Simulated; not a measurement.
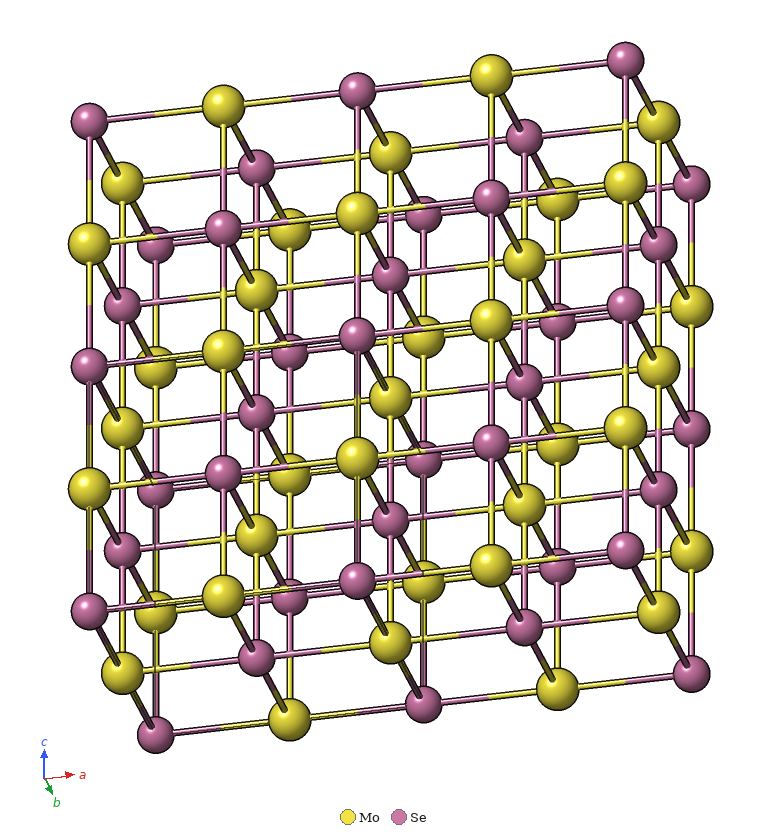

Crystal structure, ball-and-stick style, seen from a general direction. One conventional unit cell is drawn solid; the view covers 2×1×2 cells.

MoSe, space group Fm-3m (No. 225), a = 5.12 Å, b = 5.12 Å, c = 5.12 Å, α = 90.00°, β = 90.00°, γ = 90.00°.

All computed values are from DFT PBEsol, scalar-relativistic, plane waves, PAW. Settings: a plane-wave cutoff of 420 eV, k-points about 0.21 Å⁻¹ apart, Gaussian smearing of 0.05 eV, collinear spins.

**Metal, semiconductor or insulator?**

No gap: in this calculation bands cross the Fermi level.

**What is the computed pressure?**

The computed pressure is 3.2 GPa (compressed: it would expand).

Starting structure: a structure type filled with these elements by a generator (whether the compound takes this form wasn't checked). The cell was then strained or its atoms displaced on purpose. It went into a calculation with the program.

Cost: the PBEsol single point behind this (2 atoms in its input) needed 7 s of wall time on 4 threads (processor not recorded). The program was a development build.
